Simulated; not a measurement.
System: Cu, space group Fm-3m (No. 225) (one of a set of cubic test structures, which need not be the stable phase).

Input of one of the runs behind the figure:
```
crystal:
  lattice:
    - [0.0, 1.802818424908, 1.802818424908]
    - [1.802818424908, 0.0, 1.802818424908]
    - [1.802818424908, 1.802818424908, 0.0]
  atoms:
    - { symbol: Cu, position: [0.0, 0.0, 0.0] }
kpoints:
  mp_grid: { grid: [6, 6, 6] }
hamiltonian:
  xc: hse06
  pseudopotentials:
    kind: paw
    paw:
      Cu: "pseudopotentials/pbe/paw/dft_paw_generated_hard_1/Cu.paw"
scf:
  occupations: { method: fermi_dirac, width: 0.1 }
  convergence: { dr2_threshold: "1e-10 eV" }
  exx: { energy_threshold: "1e-8 eV", singularity: regularized }
output:
  forces: true
  stress: true
  eigenvalues: true
```

Launched with:
```bash
dft run input.yaml --threads 2
```

How it was computed, with a development build: equation of state of a cubic crystal from periodic Kohn-Sham density functional theory without spin, third-order Birch-Murnaghan fit to the free energies; pressure corrected for the finite basis. Level: HSE06.

structure type fcc; atoms in cell 1; space group number 225; lattice centring face-centred primitive; k mesh 6×6×6; occupation method Fermi–Dirac; occupation width 0.1 eV; wave cutoff 700 eV; datasets hard PAW; density tolerance 1e-10 eV; bands 14; density cutoff ratio 4; search for lower states default; exchange singularity regularized.

Predict the energy above the lowest point against volume. The volume takes the values 11.00, 11.36, 11.72, 12.08, 12.44 Å³/atom.

A third-order Birch–Murnaghan fit gives V0 = 12.08 Å³/atom, B0 = 126 GPa and B′ = 5.2. The energy above the lowest point is 45.6 meV/atom at volume 11.00 Å³/atom and 4.0 meV/atom at 12.44 Å³/atom; the lowest computed point is at volume 12.08 Å³/atom (0.0 meV/atom), and no other minimum shows.

```tsv
volume (Å³/atom)	energy above the lowest point (meV/atom)
11.00	45.6
11.36	19.0
11.72	4.5
12.08	0.0
12.44	4.0
```

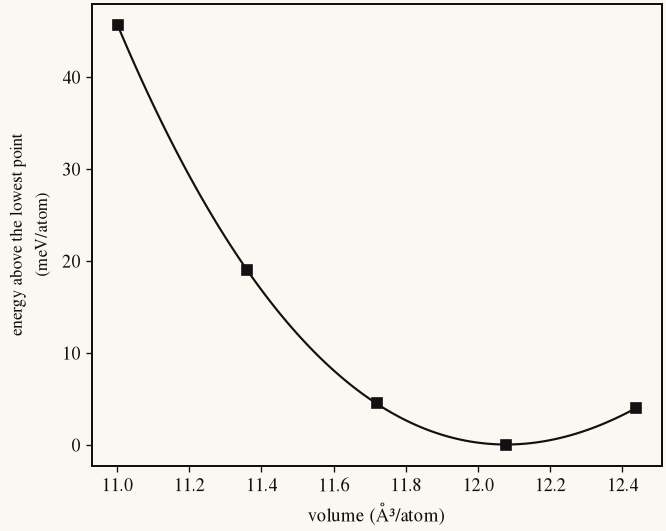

Caveats: coarse k-mesh, values are not converged in k; pseudopotentials made with PBE, not this functional.
